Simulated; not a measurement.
## Electronic structure of Nb3Te8Mo in real space

Input file:

```
crystal:
  lattice:
    - [7.2657959415, 2.89e-08, 0.0]
    - [-3.6328979958, 6.2923638496, 0.0]
    - [0.0, 0.0, 7.7568849]
  atoms:
    - { symbol: Nb, position: [0.0, 0.5, 0.0] }
    - { symbol: Nb, position: [0.5, 0.5, 0.0] }
    - { symbol: Nb, position: [0.5, 0.0, 0.0] }
    - { symbol: Te, position: [0.3333333333, 0.6666666667, 0.757783] }
    - { symbol: Te, position: [0.329281, 0.1646405, 0.762667] }
    - { symbol: Te, position: [0.8353595, 0.670719, 0.762667] }
    - { symbol: Te, position: [0.8353595, 0.1646405, 0.762667] }
    - { symbol: Te, position: [0.1646405, 0.8353595, 0.237333] }
    - { symbol: Te, position: [0.1646405, 0.329281, 0.237333] }
    - { symbol: Te, position: [0.670719, 0.8353595, 0.237333] }
    - { symbol: Te, position: [0.6666666667, 0.3333333333, 0.242217] }
    - { symbol: Mo, position: [0.0, 0.0, 0.0], spin: 1.0 }
basis:
  ecutwfc: 500
kpoints:
  mp_grid: { grid: [6, 6, 6] }
  band_path:
    path:
      - [[0.0, 0.0, 0.0], [0.5, 0.0, 0.0], [0.33333333, 0.33333333, 0.0], [0.0, 0.0, 0.0], [0.0, 0.0, 0.5], [0.5, 0.0, 0.5], [0.33333333, 0.33333333, 0.5], [0.0, 0.0, 0.5]]
      - [[0.5, 0.0, 0.5], [0.5, 0.0, 0.0]]
      - [[0.33333333, 0.33333333, 0.5], [0.33333333, 0.33333333, 0.0]]
    npoints: 10
hamiltonian:
  xc: r2scan
scf:
  occupations: { method: gaussian, width: 0.1 }
  n_extra_bands: 30
output:
  forces: true
  stress: true
  eigenvalues: true
  populations: true
  dos: { projected: true, de: 0.02, nscf_kmesh: { grid: [8, 8, 8] } }
  bader: false
  write_density: true
  write_potential: true
  elf: true
  volumetric_format: npy
magnetization:
  spin_polarized: true
```

Launched as:

```sh
dft run input.yaml --threads 4 --pin off --max-ram 8192MiB --backend cpu --events-out ev --progress --plain --runs-dir out
```

Below, planes, directions and counts refer to the conventional cell (a = 7.27 Å, b = 7.27 Å, c = 7.76 Å, α = 90.00°, β = 90.00°, γ = 120.00°).

Space group P-3m1; a structure generated by program, which may or may not match a known phase; spin-polarised.

All numbers below come from DFT r2SCAN, scalar-relativistic, plane waves, PAW.

The density is the valence pseudo-density of a PAW calculation; it isn't the true density close to the nuclei.

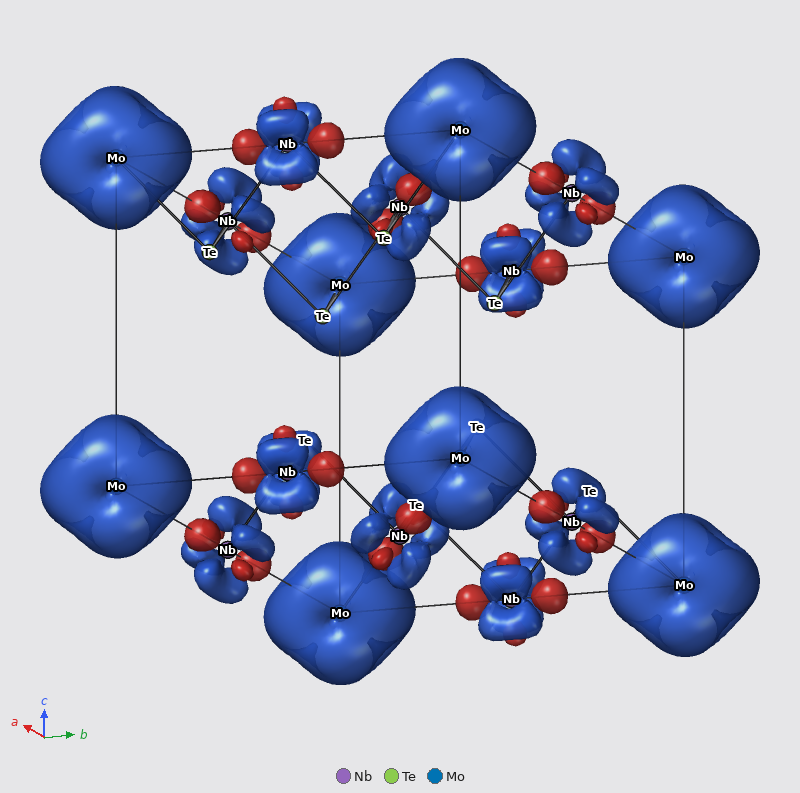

Figure 1. Isosurfaces of the spin density at +0.02 (blue) and −0.02 e/Å³ (red), seen at an oblique angle. Sticks mark near contacts.

Question: Describe the spin distribution.

Answer: The largest spin moments sit on Mo: +1.2 μB in one cell of 12 atoms, with smaller moments on other sites: Nb (up to +0.05 μB): parallel main moments, as the calculation's own cell holds one site of this kind. The cell of the calculation (12 atoms) carries 1.7 μB of net spin moment.

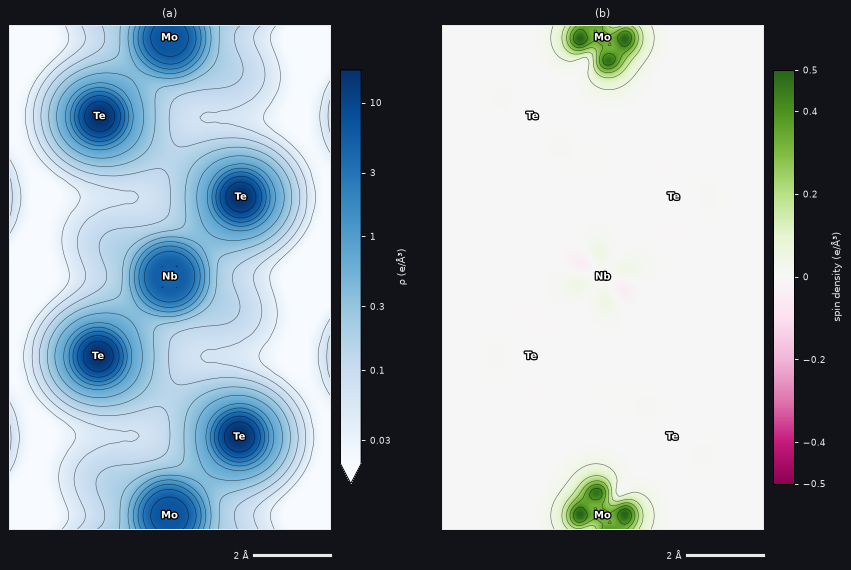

Figure 2. (a) valence pseudo-density; (b) spin density on the (110) plane of the conventional cell.

Question: Interpret the plot.

Answer: The plane passes through Nb, Te and Mo nuclei. Te–Mo (2.77 Å): ρ at the midpoint is about 0.4 e/Å³. Nb–Te (2.82 Å): the density is about 0.38 e/Å³ at the midpoint. Between the atoms the lowest density in this plane is 0.007 e/Å³.

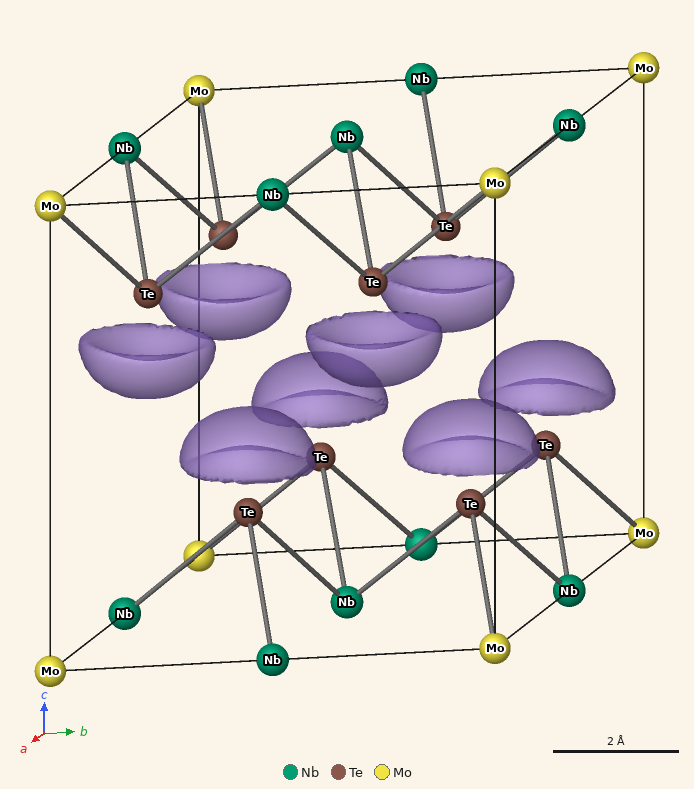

Figure 3. Isosurface of the electron localisation function at 0.7 (purple), seen slightly off an axis. Core shells and regions of very low density are left out. Sticks mark near contacts.

Question: Where are the electrons localised?

Answer: The ELF exceeds this value in eight lobes on Te, pointing away from the bonds (non-bonding electrons), counted in one cell of 12 atoms. Any copies at cell faces, edges or corners count once. Profiles from the grid: Te–Mo (2.77 Å): the ELF is about 0.50 at the midpoint. Nb–Te (2.80 Å): the ELF is about 0.50 at the midpoint.

Question: Metal or insulator at this level of theory?

Answer: It has no gap at the Fermi level in this calculation; for some compounds with open d or f shells that is a failure of the functional, or of the magnetic order tried, and not a property.

Cost: the r2SCAN single point behind this (12 atoms in its input) took 8.5 min of wall time on 4 threads of Arm Neoverse V1, with a peak memory of 5 GiB. The host was shared, so the time is rough. The program was a development build.
